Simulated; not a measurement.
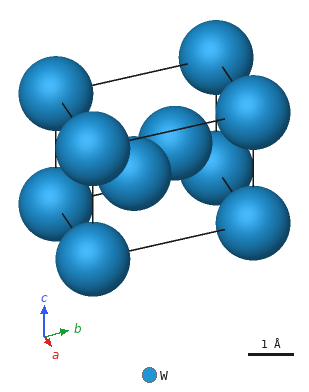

Starting structure of a crystal of W (built on the omega_191 type). Style: spheres-only. Shown: the cell of the calculation, slightly off an axis.

Case: omega type (P6/mmm, No. 191).

These are results of DFT r2SCAN, scalar-relativistic, plane waves, PAW, not measurements.

Input
```yaml
crystal:
  lattice:
    - [4.6871366657, 0.0, 0.0]
    - [-2.3435683328, 4.0591794235, 0.0]
    - [0.0, 0.0, 2.5653520143]
  atoms:
    - { symbol: W, position: [0.0, 0.0, 0.0] }
    - { symbol: W, position: [0.3333333333, 0.6666666667, 0.5] }
    - { symbol: W, position: [0.6666666667, 0.3333333333, 0.5] }
basis:
  ecutwfc: 500
kpoints:
  mp_grid: { grid: [12, 12, 18] }
hamiltonian:
  xc: r2scan
scf:
  occupations: { method: gaussian, width: 0.1 }
output:
  forces: true
  stress: true
  eigenvalues: true
relax:
  adjacent_minimum: "off"
  f_tol: 0.01
  max_steps: 80
  cell: { stress_tol: 0.05 }
```

Q: Predict the outcome.

A: No atom moves by more than 0.005 Å relative to the cell. Cell: a = b 4.687 → 4.672 Å (−0.3 %), c 2.565 → 2.586 Å (+0.8 %). Volume +0.1 %. Near-neighbour distances that change, for instance: W1–W1 2.565 → 2.586 Å, W2–W3 2.706 → 2.697 Å. The space group stays P6/mmm (No. 191). After 2 accepted moves (4 points after the start) the energy has fallen by 2.4 meV per atom. All forces vanish by symmetry, so only the cell relaxes. Pressure: 0.64 GPa at the start and 0.03 GPa at the end. The line search rejected the trial step at point 1 of the run, counted from 0. The SCF was repeated once at an unchanged geometry on a basis and grid sized afresh for the cell, which shifted the energy by less than 0.05 meV per atom at most. The run took roughly 60 core-seconds on a shared host.

Final geometry:

```xyz
3
Lattice="4.6716 0.0000 0.0000 -2.3358 4.0458 0.0000 0.0000 0.0000 2.5857" Properties=species:S:1:pos:R:3 pbc="T T T"
W     4.6716    0.0000    0.0000
W     0.0000    2.6972    1.2929
W     2.3358    1.3486    1.2929
```
